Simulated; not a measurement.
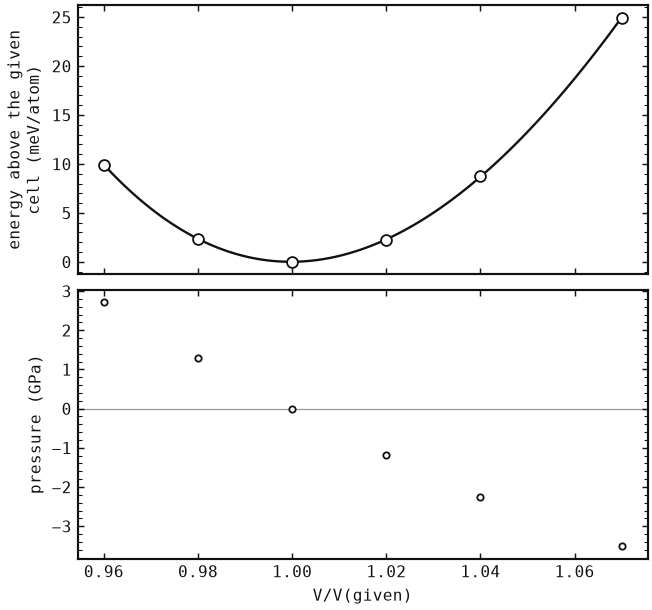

The plot gives the computed energy above the given cell and pressure against V/V(given) for LuSe, space group F-43m (No. 216) (cell built by us, not taken from a database).

Cell as given: a = 4.391 Å, b = 4.391 Å, c = 4.391 Å, α = 60.00°, β = 60.00°, γ = 60.00°; 2 atoms.

How it was computed, with an electronic-structure code: plane-wave density functional theory, PAW datasets, Gaussian smearing 0.05 eV: equation of state, the given cell scaled in volume with shape and atoms relaxed at each volume (as far as symmetry leaves them free); third-order Birch-Murnaghan fit. Level: r2SCAN, no spin polarisation.

- PAW set: soft_2
- wave cutoff: 500 eV
- k mesh: 10×10×10

V(given) is 29.94 Å³/atom.

Give the values behind the plot as a table.

```tsv
V/V(given)	energy above the given cell (meV/atom)	pressure (GPa)
0.96	9.91	2.724
0.98	2.38	1.301
1.00	0.00	-0.004
1.02	2.26	-1.186
1.04	8.73	-2.249
1.07	24.96	-3.514
```

Cost: 6 of the runs behind this (r2SCAN single point; inputs of 2 atoms) took 8.6 to 42 s of wall time each (median 9.5 s), on 2 threads of Arm Neoverse V2. The hosts were shared, so the times are rough. The program was a development build.
